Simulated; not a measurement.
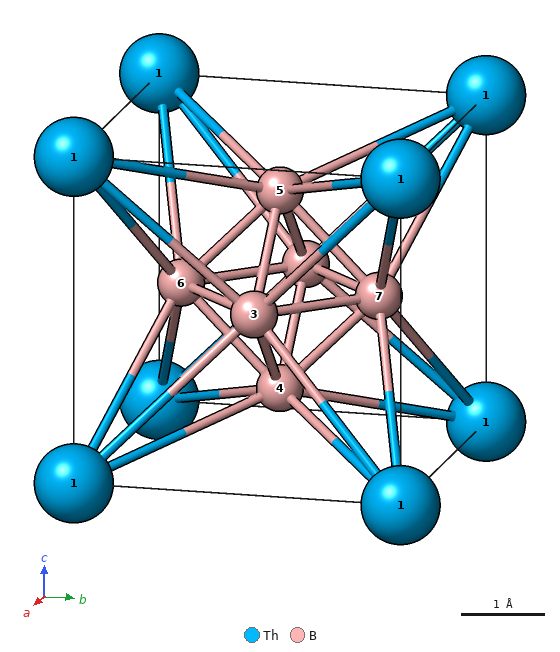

Reference structure: a crystal of ThB6 (built on the CaB6 type). Style: ball-and-stick. Shown: the cell of the calculation, slightly off an axis.

Computed with DFT PBE, scalar-relativistic, plane waves, PAW. (plane-wave cutoff 420 eV; k-point mesh 8 × 8 × 8; occupations gaussian; smearing width 0.05 eV; no spin polarisation)

Change: The cell is strained by −1.0 % along c and none across it (volume −0.9 %), the atoms keeping their fractional coordinates. No relaxation follows.

What is the effect?

Energy change: +1.6 meV per atom. Pressure: 0.2 GPa before, 2.1 GPa after. The principal stresses (compression positive) are 5.3 GPa along c and 0.4 GPa across it. The largest forces, 0.047 eV/Å, act on 4 B atoms of the calculation's cell. Some distances before and after: B–B 1.622 → 1.606 to 1.623 Å, B–Th 3.016 → 3.003 to 3.015 Å, B–B 1.758 → 1.749 to 1.758 Å. The space group (tolerance 0.01 Å) goes from Pm-3m (No. 221) to P4/mmm (No. 123).

Wall-clock times with 7 atoms in the input: PBE single point, 2.5 s; PBE relaxation, 3.2 s. They ran on 4 threads of Arm Neoverse V1. The times give a sense of scale, and aren't a controlled comparison. The hosts were shared, so the times are rough. The program was a development build.
